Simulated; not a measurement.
# EuTiO₃: single-point calculation (part 2 of 2)

EuTiO₃ (20 atoms in the cell); DFT PBE+U, scalar-relativistic, plane waves, PAW, Ueff = 6 eV on Eu f; Ueff = 7 eV on Ti d, spin-polarised; cutoff 420 eV, 3×3×3 k-mesh, Gaussian smearing of 0.02 eV, collinear spins. The structure was built on a prototype by a generator; it need not be a known phase. It belongs to a series of runs on one base structure; here: the perfect crystal in a cell of 20 atoms.

Geometry of the input (Å; fractional positions):
```
-3.9581  3.9581  3.9581
3.9581  -3.9581  3.9581
3.9581  3.9581  -3.9581
Eu 0.0000  0.5000  0.5000
Eu 0.5000  0.0000  0.5000
Eu 0.5000  0.5000  0.0000
Eu 0.0000  0.0000  0.0000
Ti 0.5000  0.5000  0.5000
Ti -0.0000  -0.0000  0.5000
Ti 0.0000  0.5000  -0.0000
Ti 0.5000  0.0000  0.0000
O  0.5000  0.7500  0.7500
O  -0.0000  0.2500  0.7500
O  0.0000  0.7500  0.2500
O  0.5000  0.2500  0.2500
O  0.2500  0.2500  0.5000
O  0.7500  0.7500  0.5000
O  0.7500  0.2500  0.0000
O  0.2500  0.7500  -0.0000
O  0.2500  0.5000  0.2500
O  0.7500  0.0000  0.2500
O  0.7500  0.5000  0.7500
O  0.2500  -0.0000  0.7500
```

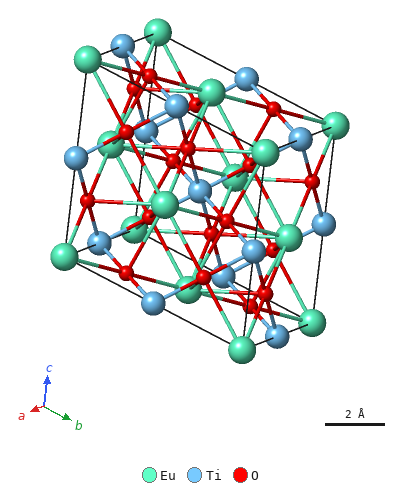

Figure 1. The input geometry (ball-and-stick view of the cell of the calculation, seen slightly off an axis). An atom can appear more than once, as a periodic image.

## Output, continued
```
  k-point 0 ↑: bands = ["-47.3600", "-47.3580", "-47.3580", "-47.3580", "-26.6435", "-26.6062", "-26.6062", "-26.6062", "-23.5425", "-23.5425", "-23.5425", "-23.5425", "-23.5425", "-23.5425", "-23.5000", "-23.5000", "-23.5000", "-23.4963", "-23.4963", "-23.4963", "-6.2401", "-6.2401", "-6.2401", "-6.2401", "-6.2401", "-6.2401", "-6.2350", "-5.5020", "-5.5020", "-5.5020", "-5.4675", "-5.4675", "-5.4675", "-5.4242", "-5.4242", "-5.4242", "-5.0652", "-5.0652", "-4.2993", "-4.2993", "-4.2993", "-4.2993", "-4.2993", "-4.2993", "6.5074", "6.5074", "6.5074", "6.8941", "6.8941", "6.8941", "7.0824", "7.0824", "7.0824", "8.0922", "8.0922", "8.0922", "8.6253", "8.6253", "8.6253", "8.6253", "8.6253", "8.6253", "9.0809", "9.0809", "9.0809", "9.5462", "9.5462", "9.5462", "9.5462", "9.5462", "9.5462", "9.7208", "9.7208", "9.7208", "10.6877", "10.6877", "10.6877", "11.0836", "11.0836", "11.0836", "11.9070", "11.9070", "11.9070", "11.9070", "11.9070", "11.9070", "11.9927", "11.9927", "11.9927", "12.0204", "12.0262", "12.0262", "12.0262", "12.0707", "12.0707", "12.0707", "12.0778", "12.0778", "12.0778", "12.0778", "12.0778", "12.0778", "12.1497", "12.1497", "12.1497", "12.3842", "12.3842", "12.3842", "13.8536", "13.8536", "13.8536", "14.8142", "14.8142", "15.3720", "15.3720", "15.3720", "15.3720", "15.3720", "15.3720", "15.6100", "15.6100", "15.6100", "15.7021", "15.7021", "15.7021", "15.7592", "15.7592", "16.5090", "18.1398", "18.1398", "18.1398"]
  k-point 1 ↑: bands = ["-47.3598", "-47.3587", "-47.3586", "-47.3586", "-26.6377", "-26.6191", "-26.6113", "-26.6113", "-23.5416", "-23.5416", "-23.5314", "-23.5306", "-23.5304", "-23.5304", "-23.5103", "-23.5094", "-23.5074", "-23.5074", "-23.4989", "-23.4970", "-6.4916", "-6.4886", "-6.3612", "-6.3612", "-6.1140", "-6.0401", "-6.0401", "-5.7955", "-5.5139", "-5.5139", "-5.4803", "-5.4415", "-5.1549", "-5.1477", "-5.1477", "-5.1255", "-4.9118", "-4.7585", "-4.5433", "-4.4941", "-4.4941", "-4.4717", "-4.4717", "-4.4231", "6.6674", "6.6674", "6.8982", "7.3183", "7.3183", "7.3240", "7.3240", "7.3987", "7.5021", "7.6096", "7.9545", "8.1261", "8.1261", "8.1297", "8.2945", "8.2945", "8.3126", "8.7294", "8.7294", "8.8587", "9.0122", "9.3445", "9.3992", "9.6093", "9.6655", "9.7669", "9.7682", "9.9878", "9.9878", "9.9894", "9.9894", "10.2620", "10.3871", "10.6142", "10.7414", "10.7414", "11.9057", "11.9057", "11.9441", "11.9441", "11.9470", "11.9500", "11.9981", "12.0089", "12.0089", "12.0186", "12.0266", "12.0266", "12.0364", "12.0400", "12.0497", "12.0511", "12.0511", "12.0541", "12.0629", "12.0951", "12.0951", "12.1106", "12.1138", "12.1986", "12.2013", "12.2216", "12.2216", "12.3193", "14.2957", "14.3826", "14.4766", "15.0413", "15.0987", "15.1586", "15.1624", "15.1624", "15.2539", "15.4048", "15.4048", "15.5050", "15.5050", "15.5761", "15.9273", "16.4350", "16.4350", "16.6589", "16.6906", "17.6000", "17.7721", "17.9251", "18.1412"]
  k-point 2 ↑: bands = ["-47.3591", "-47.3591", "-47.3591", "-47.3591", "-26.6255", "-26.6255", "-26.6255", "-26.6107", "-23.5308", "-23.5308", "-23.5308", "-23.5298", "-23.5295", "-23.5295", "-23.5087", "-23.5087", "-23.5087", "-23.5085", "-23.5085", "-23.5085", "-6.5811", "-6.5811", "-6.5811", "-6.2082", "-5.8534", "-5.8534", "-5.8534", "-5.8029", "-5.8029", "-5.6075", "-5.6075", "-5.6075", "-4.9329", "-4.9329", "-4.9329", "-4.7918", "-4.7918", "-4.7113", "-4.7113", "-4.7113", "-4.6330", "-4.5658", "-4.5658", "-4.5658", "6.7752", "7.0481", "7.0481", "7.0481", "7.4410", "7.4410", "7.7458", "7.7458", "7.7458", "7.7561", "8.0344", "8.0344", "8.0344", "8.0990", "8.0990", "8.2991", "8.2991", "8.2991", "8.5208", "8.5208", "8.5208", "9.2029", "9.2029", "9.2029", "10.0260", "10.0260", "10.0260", "10.0608", "10.0608", "10.0608", "10.1196", "10.1196", "10.1196", "10.4546", "10.4546", "10.5532", "11.9395", "11.9395", "11.9456", "11.9456", "11.9456", "11.9699", "12.0032", "12.0032", "12.0032", "12.0039", "12.0039", "12.0039", "12.0240", "12.0240", "12.0240", "12.0448", "12.0448", "12.0448", "12.0650", "12.0722", "12.0722", "12.0722", "12.0989", "12.0989", "12.2991", "12.2991", "12.2991", "12.3770", "14.6581", "14.6581", "14.6581", "15.0555", "15.0555", "15.0555", "15.0707", "15.0707", "15.0707", "15.3596", "15.3895", "15.3895", "15.9169", "15.9169", "15.9169", "17.0149", "17.0149", "17.0149", "17.6554", "17.6554", "17.7113", "17.7113", "17.7113"]
  k-point 3 ↓: bands = ["-47.3371", "-47.3366", "-47.3366", "-47.3352", "-23.5819", "-23.5819", "-23.5807", "-23.5193", "-23.5193", "-23.5075", "-23.4875", "-23.4875", "-23.4770", "-23.4770", "-23.4760", "-23.4760", "-23.4613", "-23.4272", "-23.4246", "-23.4246", "-6.2950", "-6.2096", "-6.2096", "-5.1211", "-5.1211", "-5.1207", "-5.1095", "-5.1095", "-5.0831", "-5.0528", "-5.0413", "-5.0413", "-3.3439", "-3.2664", "-3.2664", "-3.1272", "-3.1272", "-3.0979", "-3.0979", "-3.0402", "-3.0402", "-2.7522", "-2.7033", "-2.7033", "6.4296", "6.8093", "6.8093", "7.0942", "7.1778", "7.4209", "7.7850", "7.9480", "7.9480", "7.9964", "7.9964", "8.1551", "8.1551", "8.2048", "8.2048", "8.2527", "8.2527", "9.0751", "9.0976", "9.0976", "9.2001", "9.2001", "9.4029", "9.4080", "9.4080", "9.9085", "9.9085", "10.0320", "10.0320", "10.1627", "10.1627", "10.3925", "10.3925", "10.8321", "10.8321", "11.1250", "14.1149", "14.5045", "14.5045", "14.8426", "15.0644", "15.0644", "15.2912", "15.2912", "15.3992", "15.3992", "15.4066", "15.4066", "15.6538", "15.6538", "15.7991", "16.5093", "17.2746", "17.2746", "17.7909", "17.9511", "17.9618", "18.4776", "18.5662", "18.5662", "18.6894", "18.6959", "18.6959", "18.9963", "18.9963", "19.3737", "19.4916", "19.6630", "19.6630", "20.0353", "20.0353", "20.4087", "20.4087", "20.5029", "20.7269", "20.7269", "21.2850", "21.5288", "21.8312", "21.8312", "22.4494", "22.4494", "22.5203", "22.5382", "22.5382", "22.5541", "22.5541"]
Occupation matrices written to [file]
--- Löwdin populations: 20 sites ---
  site symbol       q [e]    m [muB]
     0     Eu     16.4747     7.0249
     1     Eu     16.4747     7.0249
     2     Eu     16.4747     7.0249
     3     Eu     16.4747     7.0249
     4     Ti     10.3218     0.0284
     5     Ti     10.3218     0.0284
     6     Ti     10.3218     0.0284
     7     Ti     10.3218     0.0284
     8      O      6.6901    -0.0185
     9      O      6.6901    -0.0185
    10      O      6.6901    -0.0185
    11      O      6.6901    -0.0185
    12      O      6.6901    -0.0185
    13      O      6.6901    -0.0185
    14      O      6.6901    -0.0185
    15      O      6.6901    -0.0185
    16      O      6.6901    -0.0185
    17      O      6.6901    -0.0185
    18      O      6.6901    -0.0185
    19      O      6.6901    -0.0185
  spilling = 0.002835 (of n_electrons = 188.000000)
--- Occupation matrices: 4 shells (run DFT+U table (all-electron-ortho-atomic); ε = 1.36e-3) ---
  Eu0 f_4F: site group Oh (m-3m)
  Eu0 f_4F up     Tr n = 6.9782  λ = 0.990 0.998 0.998 0.998 0.998 0.998 0.998  [xyz 1.00 (A2u 1.00) A2u(1.00) | 6× z3 0.17 (T1u 0.50) T1u(0.50)]
  Eu0 f_4F dn     Tr n = 0.0198  λ = 0.002 0.002 0.002 0.002 0.004 0.004 0.004  [4× z3 0.25 (T1u 0.75) T1u(0.75) | 3× z(x2-y2) 0.33 (T2u 1.00) T2u(1.00)]
  Eu1 f_4F: site group Oh (m-3m)
  Eu1 f_4F up     Tr n = 6.9782  λ = 0.990 0.998 0.998 0.998 0.998 0.998 0.998  [xyz 1.00 (A2u 1.00) A2u(1.00) | 6× z3 0.17 (T1u 0.50) T1u(0.50)]
  Eu1 f_4F dn     Tr n = 0.0198  λ = 0.002 0.002 0.002 0.002 0.004 0.004 0.004  [4× z3 0.25 (T1u 0.75) T1u(0.75) | 3× z(x2-y2) 0.33 (T2u 1.00) T2u(1.00)]
  Eu2 f_4F: site group Oh (m-3m)
  Eu2 f_4F up     Tr n = 6.9782  λ = 0.990 0.998 0.998 0.998 0.998 0.998 0.998  [xyz 1.00 (A2u 1.00) A2u(1.00) | 6× z3 0.17 (T1u 0.50) T1u(0.50)]
  Eu2 f_4F dn     Tr n = 0.0198  λ = 0.002 0.002 0.002 0.002 0.004 0.004 0.004  [4× z3 0.25 (T1u 0.75) T1u(0.75) | 3× z(x2-y2) 0.33 (T2u 1.00) T2u(1.00)]
  Eu3 f_4F: site group Oh (m-3m)
  Eu3 f_4F up     Tr n = 6.9782  λ = 0.990 0.998 0.998 0.998 0.998 0.998 0.998  [xyz 1.00 (A2u 1.00) A2u(1.00) | 6× z3 0.17 (T1u 0.50) T1u(0.50)]
  Eu3 f_4F dn     Tr n = 0.0198  λ = 0.002 0.002 0.002 0.002 0.004 0.004 0.004  [4× z3 0.25 (T1u 0.75) T1u(0.75) | 3× z(x2-y2) 0.33 (T2u 1.00) T2u(1.00)]
  Tr n, λ and their labels are of the run-group-symmetrised matrices; stabiliser: 192 of 384 elements of G0×{1,Θ} (closed), max defect 3.9e-15 at τ = 2.9e-4
```

## File populations.tsv
```
# site	symbol	l	j	q_up	q_dn
# orbitals = lowdin
# n_electrons = 188.000000
# spilling = 0.002835
# projection_atom_Eu: [Kr 4d10] 4f7 5s2 5p6 5d0 6s2
# projection_atom_Ti: [Ne] 3s2 3p6 3d2 4s2
# projection_atom_O: [He] 2s2 2p4
0	Eu	0_5S	-	0.967477	0.969909
0	Eu	0_6S	-	0.160101	0.149133
0	Eu	1_5P	-	2.984169	2.977158
0	Eu	2_5D	-	0.657321	0.602536
0	Eu	3_4F	-	6.980697	0.026154
1	Eu	0_5S	-	0.967477	0.969909
1	Eu	0_6S	-	0.160101	0.149133
1	Eu	1_5P	-	2.984169	2.977158
1	Eu	2_5D	-	0.657321	0.602536
1	Eu	3_4F	-	6.980697	0.026154
2	Eu	0_5S	-	0.967477	0.969909
2	Eu	0_6S	-	0.160101	0.149133
2	Eu	1_5P	-	2.984169	2.977158
2	Eu	2_5D	-	0.657321	0.602536
2	Eu	3_4F	-	6.980697	0.026154
3	Eu	0_5S	-	0.967477	0.969909
3	Eu	0_6S	-	0.160101	0.149133
3	Eu	1_5P	-	2.984169	2.977158
3	Eu	2_5D	-	0.657321	0.602536
3	Eu	3_4F	-	6.980697	0.026154
4	Ti	0_3S	-	0.931383	0.930777
4	Ti	0_4S	-	0.230141	0.229646
4	Ti	1_3P	-	2.991408	2.991201
4	Ti	2_3D	-	1.022198	0.995066
5	Ti	0_3S	-	0.931383	0.930777
5	Ti	0_4S	-	0.230141	0.229646
5	Ti	1_3P	-	2.991408	2.991201
5	Ti	2_3D	-	1.022198	0.995066
6	Ti	0_3S	-	0.931383	0.930777
6	Ti	0_4S	-	0.230141	0.229646
6	Ti	1_3P	-	2.991408	2.991201
6	Ti	2_3D	-	1.022198	0.995066
7	Ti	0_3S	-	0.931383	0.930777
7	Ti	0_4S	-	0.230141	0.229646
7	Ti	1_3P	-	2.991408	2.991201
7	Ti	2_3D	-	1.022198	0.995066
8	O	0_2S	-	0.859985	0.859544
8	O	1_2P	-	2.475821	2.494749
9	O	0_2S	-	0.859985	0.859544
9	O	1_2P	-	2.475821	2.494749
10	O	0_2S	-	0.859985	0.859544
10	O	1_2P	-	2.475821	2.494749
11	O	0_2S	-	0.859985	0.859544
11	O	1_2P	-	2.475821	2.494749
12	O	0_2S	-	0.859985	0.859544
12	O	1_2P	-	2.475821	2.494749
13	O	0_2S	-	0.859985	0.859544
13	O	1_2P	-	2.475821	2.494749
14	O	0_2S	-	0.859985	0.859544
14	O	1_2P	-	2.475821	2.494749
15	O	0_2S	-	0.859985	0.859544
15	O	1_2P	-	2.475821	2.494749
16	O	0_2S	-	0.859985	0.859544
16	O	1_2P	-	2.475821	2.494749
17	O	0_2S	-	0.859985	0.859544
17	O	1_2P	-	2.475821	2.494749
18	O	0_2S	-	0.859985	0.859544
18	O	1_2P	-	2.475821	2.494749
19	O	0_2S	-	0.859985	0.859544
19	O	1_2P	-	2.475821	2.494749
```

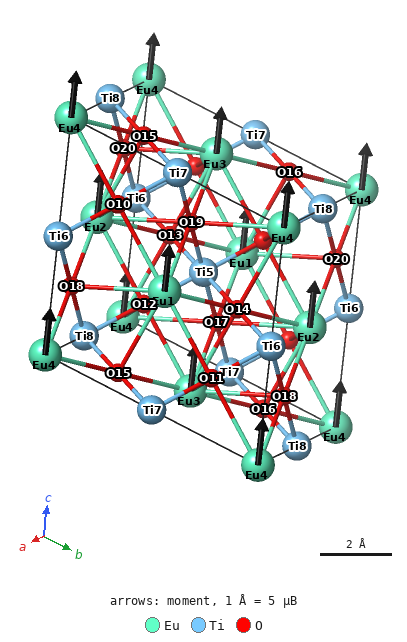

Figure 2. Magnetic moments of the sites as black arrows (ball-and-stick view of the cell of the calculation, seen slightly off an axis; atoms are numbered from 1 in the order of the input); small moments hardly show. The run is collinear, so the axis drawn is arbitrary. Site moments: all 4 Eu atoms (6.85 μB). They are counted near the atoms and needn't add up to the moment of the cell.

Cost: the PBE+U single point behind this (20 atoms in its input) needed 2.2 s of wall time on 8 threads of AMD EPYC 9R45 (Zen 5), with a peak memory of 1.5 GiB. Launch command: `dft run input.yaml --threads 8 --pin off --max-ram 14336MiB --backend cpu --events-out ev --progress --plain --runs-dir out`. The host was shared, and the program was a development build.
